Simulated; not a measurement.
## AlN: geometry relaxation

System: AlN (P6₃mc, 12 atoms in the cell).
Method: DFT PBE, scalar-relativistic, plane waves, PAW, no spin polarisation.

The structure was made by a generator, so it may or may not be a known phase.

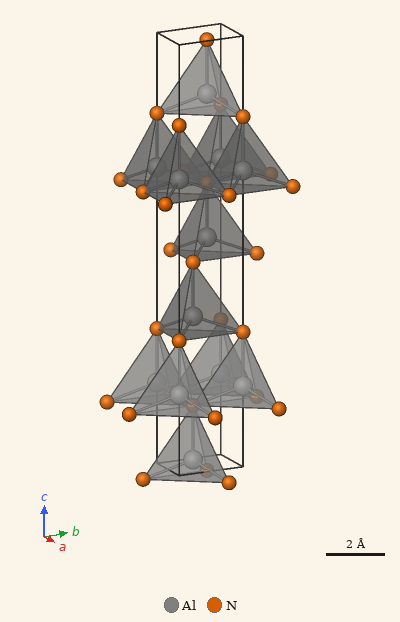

Figure 1. The structure as given in the input (polyhedral view of the cell of the calculation, seen slightly off an axis; polyhedra are completed across the faces of the cell).

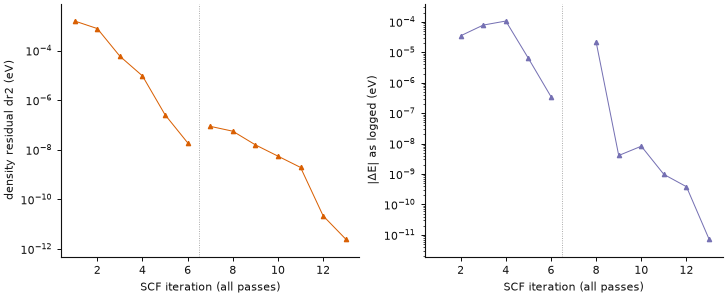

Figure 2. Convergence of the self-consistent field: density residual dr2 and size of the energy change against the SCF iteration. The dotted lines part the SCF passes of the relaxation: geometry steps, rejected trials and re-solves on a re-selected basis. The passes take 6 and 7 iterations.

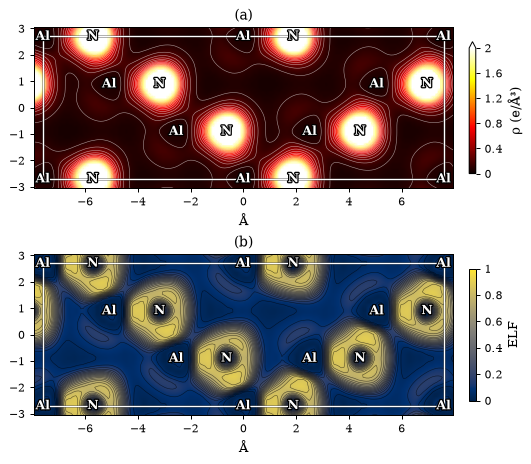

Figure 3. (a) valence charge density (pseudo); (b) ELF on the (110) plane of the conventional cell. The section cuts through Al and N sites. Al–N (1.90 Å): ρ at the midpoint is about 0.67 e/Å³; the ELF is about 0.85 at the midpoint. Away from the nuclei the density in this plane falls to 0.04 e/Å³ at its lowest. The plotted fields are those of the smooth pseudo-waves, so they aren't physical inside the PAW spheres.

These pictures come from the run below.

**Input file**
```yaml
crystal:
  lattice:
    - [3.1181788264, 0.0, 0.0]
    - [-1.5590894132, 2.7004220772, 0.0]
    - [0.0, 0.0, 15.1983573]
  atoms:
    - { symbol: Al, position: [0.0, 0.0, 0.187638] }
    - { symbol: Al, position: [0.0, 0.0, 0.687638] }
    - { symbol: Al, position: [0.3333333333, 0.6666666667, 0.52055] }
    - { symbol: Al, position: [0.6666666667, 0.3333333333, 0.02055] }
    - { symbol: Al, position: [0.3333333333, 0.6666666667, 0.853397] }
    - { symbol: Al, position: [0.6666666667, 0.3333333333, 0.353397] }
    - { symbol: "N", position: [0.0, 0.0, 0.312786] }
    - { symbol: "N", position: [0.0, 0.0, 0.812786] }
    - { symbol: "N", position: [0.3333333333, 0.6666666667, 0.979256] }
    - { symbol: "N", position: [0.6666666667, 0.3333333333, 0.479256] }
    - { symbol: "N", position: [0.3333333333, 0.6666666667, 0.646372] }
    - { symbol: "N", position: [0.6666666667, 0.3333333333, 0.146372] }
basis:
  ecutwfc: 420
kpoints:
  mp_grid: { grid: [12, 12, 2] }
hamiltonian:
  xc: pbe
scf:
  occupations: { method: fixed }
output:
  forces: true
  stress: true
  eigenvalues: true
  write_density: true
  write_potential: true
  elf: true
  volumetric_format: npy
relax:
  adjacent_minimum: "off"
  f_tol: 0.001
  max_steps: 60
  cell: { stress_tol: 0.01 }
```

Launched with:
```bash
dft run input.yaml --threads 4 --pin off --max-ram 8192MiB --backend cpu --events-out ev --progress --plain --runs-dir out
```

**The program's output**
```
Engine: dft, aarch64-unknown-linux-gnu
Pseudopotentials: kind: paw
Pseudopotential: Al, paw, valence charge 3, recommended cutoff 420 eV (normal), Al.paw
Pseudopotential: N, paw, valence charge 5, recommended cutoff 420 eV (normal), N.paw
Functional definition: PBE
  parameter kappa = 0.804
  parameter beta = 0.06672455060314922
  exchange = pbe_x(kappa = kappa, mu = beta*pi^2/3)
  correlation = pbe_c(beta = beta)
Crystal: 12 atoms, lattice volume = 127.976 Å³
Basis set: ecut = 420 eV, 2475 PW (Γ), exchange–correlation on 48×48×216 points (8 copies of the dense FFT grid, shifted against one another)
Bands: 36, of which v1, the nominal top of the filled ones, is band 24 counted from 1 (23 counted from 0)
Symmetry: 12 space group operations
Space group: P63mc (ITA 186), of the structure as read, at distance tolerance 5.0e-5 Å
k-points: 38 of 288
Non-local potential: Al, projectors of the file, l = 0: 2, l = 1: 2, l = 2: 1
Non-local potential: N, projectors of the file, l = 0: 2, l = 1: 2, l = 2: 1
PAW form: soft (Blöchl's): semilocal exchange-correlation on the pseudo side does not see the compensation charge
PAW one-centre angular grid: Al, 110 points (default); XC on 64 Gauss nodes
PAW one-centre angular grid: N, 110 points (default); XC on 64 Gauss nodes
Initial density: superposition of atomic densities (neutral atoms: chi_scale 0, normalization atom), corrected by the library's trained network
Initial wavefunctions: pseudopotential atomic-orbital guess
Functional: x = pbe(κ = 0.804, μ = 0.2195149727645171), c = pbe(β = 0.06672455060314922)
SCF iter   1: F=—  HF=-5545.346569 eV  |F-HF|=—  |Δ(HF+E_count)|=         —  Δρ=9.21e-4  dr2=1.55e-3  ethr=1.77e-3  ⟨swp⟩=4.6  Hψ=5369  notcnv=0  defer=357
preconditioner: auto → none  [insulator: Δε(μ)=3.805 eV  Ē_g=13.052 eV  n_scr=10 (ndim 8)  ℏωp=22.7 eV  f_vac=0.000  ε∞_Penn≈4.0]
SCF iter   2: F=—  HF=-5545.346604 eV  |F-HF|=—  |Δ(HF+E_count)|=   3.47e-5  Δρ=6.70e-4  dr2=7.69e-4  ethr=3.22e-6  ⟨swp⟩=2.5  Hψ=2658  notcnv=0  defer=380
SCF iter   3: F=—  HF=-5545.346525 eV  |F-HF|=—  |Δ(HF+E_count)|=   7.81e-5  Δρ=3.05e-4  dr2=5.89e-5  ethr=1.60e-6  ⟨swp⟩=2.1  Hψ=1757  notcnv=0  defer=380
SCF iter   4: F=—  HF=-5545.346631 eV  |F-HF|=—  |Δ(HF+E_count)|=   1.06e-4  Δρ=9.58e-5  dr2=9.46e-6  ethr=1.23e-7  ⟨swp⟩=2.0  Hψ=1831  notcnv=0  defer=338
SCF iter   5: F=—  HF=-5545.346638 eV  |F-HF|=—  |Δ(HF+E_count)|=   6.32e-6  Δρ=1.95e-5  dr2=2.56e-7  ethr=1.97e-8  ⟨swp⟩=2.0  Hψ=1822  notcnv=0  defer=353
SCF iter   6: F=-5545.346638 eV  HF=-5545.346638 eV  |F-HF|=2.99e-8  |Δ(HF+E_count)|=   3.48e-7  Δρ=5.35e-6  dr2=1.90e-8  ethr=2.08e-10  ⟨swp⟩=18.9  Hψ=11565  notcnv=0
SCF 1 converged in 6 iterations: F = -5545.346638 eV  dr2 = 1.90e-8
  greatest PAW one-centre occupation: 0.787 electrons in one spin orbital (limit 2), on the N atom at site 7 (counted from 0), in its partial waves of l = 0
relax step   1: F+E_penalty+E_count = -5545.34663816 eV  Δ(F+E_penalty+E_count) = +0.000e0 eV  max|allowed force component| = 5.350e-4 eV/Å  Δτ_max = 0.0000 Å  P = -0.000 GPa  Ω = 127.976 Å³  (6 SCF iters, dr2 threshold 1.00e-7 eV, accepted)
Initial density: handed on by an earlier stage of this run
Initial wavefunctions: pseudopotential atomic-orbital guess (no wavefunctions were taken with the density)
iter 1 solved again at ethr=1.89e-8 eV; its pass at ethr=3.10e-3 eV (dr2=9.07e-6 eV) is discarded
SCF iter   1: F=—  HF=-5545.346660 eV  |F-HF|=—  |Δ(HF+E_count)|=         —  Δρ=1.11e-5  dr2=8.76e-8  ethr=1.89e-8  ⟨swp⟩=3.0  Hψ=8734  notcnv=0  defer=380
preconditioner: auto → none  [insulator: Δε(μ)=3.803 eV  Ē_g=13.052 eV  n_scr=10 (ndim 8)  ℏωp=22.7 eV  f_vac=0.000  ε∞_Penn≈4.0]
SCF iter   2: F=—  HF=-5545.346638 eV  |F-HF|=—  |Δ(HF+E_count)|=   2.17e-5  Δρ=8.27e-6  dr2=5.58e-8  ethr=1.82e-10  ⟨swp⟩=3.0  Hψ=2550  notcnv=0  defer=353
SCF iter   3: F=—  HF=-5545.346638 eV  |F-HF|=—  |Δ(HF+E_count)|=   4.06e-9  Δρ=4.89e-6  dr2=1.57e-8  ethr=1.16e-10  ⟨swp⟩=2.0  Hψ=1919  notcnv=0  defer=353
SCF iter   4: F=—  HF=-5545.346638 eV  |F-HF|=—  |Δ(HF+E_count)|=   8.20e-9  Δρ=2.53e-6  dr2=5.50e-9  ethr=3.27e-11  ⟨swp⟩=2.0  Hψ=1854  notcnv=0  defer=353
SCF iter   5: F=—  HF=-5545.346638 eV  |F-HF|=—  |Δ(HF+E_count)|=  9.71e-10  Δρ=9.29e-7  dr2=1.93e-9  ethr=1.15e-11  ⟨swp⟩=2.0  Hψ=1825  notcnv=0  defer=353
SCF iter   6: F=—  HF=-5545.346638 eV  |F-HF|=—  |Δ(HF+E_count)|=  3.83e-10  Δρ=1.36e-7  dr2=2.15e-11  ethr=4.02e-12  ⟨swp⟩=2.2  Hψ=1729  notcnv=0  defer=353
SCF iter   7: F=-5545.346638 eV  HF=-5545.346638 eV  |F-HF|=9.09e-13  |Δ(HF+E_count)|=  7.28e-12  Δρ=4.44e-8  dr2=2.48e-12  ethr=1.00e-12  ⟨swp⟩=16.8  Hψ=9588  notcnv=0
SCF 2 converged in 7 iterations: F = -5545.346638 eV  dr2 = 2.48e-12
relax step   2: F+E_penalty+E_count = -5545.34663817 eV  Δ(F+E_penalty+E_count) = -7.286e-9 eV  max|allowed force component| = 5.642e-4 eV/Å  Δτ_max = 0.0000 Å  P = -0.000 GPa  Ω = 127.976 Å³  stress off target by 1.50e-3 GPa  SCF on the basis re-selected at this cell (its energy is not comparable with the rows above)  (7 SCF iters)
basis re-selected at this cell: Δ(F+E_penalty+E_count) = -7.286e-9 eV, ΔP = +0.000 GPa vs the last step (what re-selecting the basis moved, of the pressure what is left beyond the Pulay correction that the steps carried, after the strain that the cell walked since its last selection, with what the two solves' SCF thresholds leave and, on support functions, any second-order correction that the steps lacked; it is no measure of the basis error at this ecutwfc). This SCF's stress stands 1.50e-3 GPa from its target on what of the cell is left free (relax.cell.stress_tol is 1.00e-2 GPa) and its largest allowed force component is 5.64e-4 eV/Å (relax.f_tol is 1.00e-3 eV/Å): within both
SCF converged after 7 iterations
Free energy (F): -5545.346638 eV
Harris-Foulkes:  -5545.346638 eV  (|F-HF|=9.09e-13)
Internal energy: -5545.346638 eV  (E = F + TS)
E sigma→0 (E₀):  -5545.346638 eV
Fermi energy:    6.784194 eV
--- Per-component energies (eV) ---
  E_band       = 82.689010
  E_kinetic    = 951.037685
  E_local      = -1351.585096  (includes V_loc(G=0)·N_el)
  E_nonlocal   = 331.732768
  E_hartree    = 467.974484
  E_xc         = -609.400669
  E_vxc        = -645.666403  (∫ρ·V_xc dr)
  E_paw        = -3570.203092  (= ΣΔE_a)
  E_vpaw       = -138.779508  (= ΣTr[D̂ρ^β])
  E_aug_tail   = 0.000585  (compensation charges beyond the density's cutoff)
  E_ewald      = -1764.903304
  E_smearing   = -0.000000  (= −TS)
  E_closure    = 0.000000  (closes the sum)
  Σ components = -5545.346638   (vs F -5545.346638, Δ=0.00e0)
--- Forces (eV/Å), atoms counted from 1 ---
  atom   1  Al    -0.00000000    -0.00000000     0.00043782
  atom   2  Al     0.00000000     0.00000000     0.00043782
  atom   3  Al    -0.00000000     0.00000000     0.00056134
  atom   4  Al     0.00000000    -0.00000000     0.00056134
  atom   5  Al     0.00000000    -0.00000000     0.00024159
  atom   6  Al     0.00000000     0.00000000     0.00024159
  atom   7  N      0.00000000     0.00000000    -0.00045371
  atom   8  N      0.00000000    -0.00000000    -0.00045371
  atom   9  N      0.00000000     0.00000000    -0.00045040
  atom  10  N      0.00000000    -0.00000000    -0.00045040
  atom  11  N      0.00000000    -0.00000000    -0.00035407
  atom  12  N      0.00000000     0.00000000    -0.00035407
  max |Σ_I F_I| component: 3.49e-5 eV/Å
--- Stress (GPa, compression-positive) ---
       -0.001129      -0.000000       0.000000
        0.000000      -0.001129       0.000000
        0.000000       0.000000       0.001504
  P = ⅓ Tr σ = -0.0003 GPa (-0.003 kbar)
--- Band table (eV; the first three rows and the last of 38) ---
  k-point 0: bands = ["-8.1123", "-7.7536", "-7.6880", "-6.7716", "-6.7375", "-6.1081", "0.9958", "2.2391", "2.3093", "4.8999", "4.9647", "6.1963", "6.1963", "6.2805", "6.2805", "6.3658", "6.3658", "6.5764", "6.5764", "6.6005", "6.6005", "6.7282", "6.7282", "6.7842", "10.7755", "12.1471", "12.2883", "13.4286", "13.6864", "13.7455", "16.6445", "16.6949", "17.1349", "17.7703", "17.7703", "17.9464"]
  k-point 1: bands = ["-8.0125", "-8.0125", "-7.2754", "-7.2754", "-6.2982", "-6.2982", "1.3463", "1.3463", "3.5419", "3.5419", "6.1904", "6.1904", "6.2255", "6.2255", "6.2255", "6.2255", "6.4579", "6.4579", "6.4579", "6.4579", "6.6902", "6.6902", "6.6902", "6.6902", "11.2694", "11.2694", "13.0475", "13.0475", "13.7349", "13.7349", "16.6842", "16.6842", "17.3831", "17.3831", "17.8790", "17.8790"]
  k-point 2: bands = ["-8.0247", "-7.6710", "-7.6052", "-6.7051", "-6.6707", "-6.0571", "1.1015", "2.2925", "2.3635", "4.7789", "4.8451", "5.7972", "5.9467", "6.0303", "6.0723", "6.1871", "6.2365", "6.2636", "6.3681", "6.4462", "6.5341", "6.5609", "6.7187", "6.7529", "11.2151", "12.3942", "12.5256", "13.6790", "13.9490", "14.1052", "15.9830", "16.0271", "16.8363", "17.5750", "17.9355", "18.0006"]
  k-point 37: bands = ["-5.7178", "-5.7178", "-5.6461", "-5.6461", "-5.6192", "-5.6192", "2.2399", "2.2399", "2.2923", "2.2923", "2.4425", "2.4425", "3.1578", "3.1578", "3.4931", "3.4931", "3.7606", "3.7606", "5.1335", "5.1335", "5.4475", "5.4475", "5.7083", "5.7083", "12.5369", "12.5369", "12.9355", "12.9355", "14.1681", "14.1681", "15.3570", "15.3570", "16.7100", "16.7100", "16.8840", "16.8840"]
--- Relaxed structure (1 steps of the walk, 1 accepted, 1 SCFs on fresh bases) ---
  F+E_penalty+E_count = -5545.34663817 eV   max|allowed force component| = 5.642e-4 eV/Å   (the final SCF, on the basis selected at the relaxed cell)
  cell:  # Å, volume = 127.9762 Å³
    - [3.118178826397028, 0.0, 0.0]
    - [-1.559089413198514, 2.7004220772025733, 0.0]
    - [0.0, 0.0, 15.1983573]
  atoms:
    - { symbol: Al, position: [0.0, 0.0, 0.187638] }
    - { symbol: Al, position: [0.0, 0.0, 0.687638] }
    - { symbol: Al, position: [0.3333333333333333, 0.6666666666666666, 0.5205500000000001] }
    - { symbol: Al, position: [0.6666666666666666, 0.3333333333333333, 0.020550000000000002] }
    - { symbol: Al, position: [0.3333333333333333, 0.6666666666666666, 0.8533970000000001] }
    - { symbol: Al, position: [0.6666666666666666, 0.3333333333333333, 0.35339700000000007] }
    - { symbol: N, position: [0.0, 0.0, 0.31278600000000006] }
    - { symbol: N, position: [0.0, 0.0, 0.8127860000000001] }
    - { symbol: N, position: [0.3333333333333333, 0.6666666666666666, 0.9792560000000001] }
    - { symbol: N, position: [0.6666666666666666, 0.3333333333333333, 0.47925600000000007] }
    - { symbol: N, position: [0.3333333333333333, 0.6666666666666666, 0.6463720000000001] }
    - { symbol: N, position: [0.6666666666666666, 0.3333333333333333, 0.14637200000000003] }
```

**Trajectory as extended XYZ (Å, eV, eV/Å), 2 frames, from step=1 to step=2**
```
12
Lattice="3.1182 0.0000 0.0000 -1.5591 2.7004 0.0000 0.0000 0.0000 15.1984" Properties=species:S:1:pos:R:3:forces:R:3 step=1 energy=-5545.34664 pressure_GPa=-0.00
Al    0.0000    0.0000    2.8518    0.0000   0.0000   0.0004
Al    0.0000    0.0000   10.4510    0.0000   0.0000   0.0004
Al    0.0000    1.8003    7.9115    0.0000   0.0000   0.0005
Al    1.5591    0.9001    0.3123    0.0000   0.0000   0.0005
Al    0.0000    1.8003   12.9702    0.0000   0.0000   0.0003
Al    1.5591    0.9001    5.3711    0.0000   0.0000   0.0003
N     0.0000    0.0000    4.7538    0.0000   0.0000  -0.0004
N     0.0000    0.0000   12.3530    0.0000   0.0000  -0.0004
N     0.0000    1.8003   14.8831    0.0000   0.0000  -0.0005
N     1.5591    0.9001    7.2839    0.0000   0.0000  -0.0005
N     0.0000    1.8003    9.8238    0.0000   0.0000  -0.0003
N     1.5591    0.9001    2.2246    0.0000   0.0000  -0.0003
12
Lattice="3.1182 0.0000 0.0000 -1.5591 2.7004 0.0000 0.0000 0.0000 15.1984" Properties=species:S:1:pos:R:3:forces:R:3 step=2 energy=-5545.34664 pressure_GPa=-0.00
Al    0.0000    0.0000    2.8518    0.0000   0.0000   0.0004
Al    0.0000    0.0000   10.4510    0.0000   0.0000   0.0004
Al    0.0000    1.8003    7.9115    0.0000   0.0000   0.0006
Al    1.5591    0.9001    0.3123    0.0000   0.0000   0.0006
Al    0.0000    1.8003   12.9702    0.0000   0.0000   0.0002
Al    1.5591    0.9001    5.3711    0.0000   0.0000   0.0002
N     0.0000    0.0000    4.7538    0.0000   0.0000  -0.0005
N     0.0000    0.0000   12.3530    0.0000   0.0000  -0.0005
N     0.0000    1.8003   14.8831    0.0000   0.0000  -0.0004
N     1.5591    0.9001    7.2839    0.0000   0.0000  -0.0004
N     0.0000    1.8003    9.8238    0.0000   0.0000  -0.0004
N     1.5591    0.9001    2.2246    0.0000   0.0000  -0.0004
```

**Summary**

```csv
quantity,value
outcome,converged
space group (tolerance 0.01 Å),P6₃mc (186)
electrons treated,48
free energy,−5545.3466 eV
Fermi energy,6.784 eV
gap on the k-point mesh,3.80 eV
pressure,0.00 GPa
final volume,127.98 Å³
largest force (length of the vector) at the end,0.001 eV/Å
final cell,"a = 3.118 Å, b = 3.118 Å, c = 15.198 Å, α = 90.00°, β = 90.00°, γ = 120.00°"
hardware,"4 threads of Arm Neoverse V2, 24 GiB of memory available, shared host"
wall time,9.4 s (CPU time 37 s)
peak memory,0.48 GiB
```
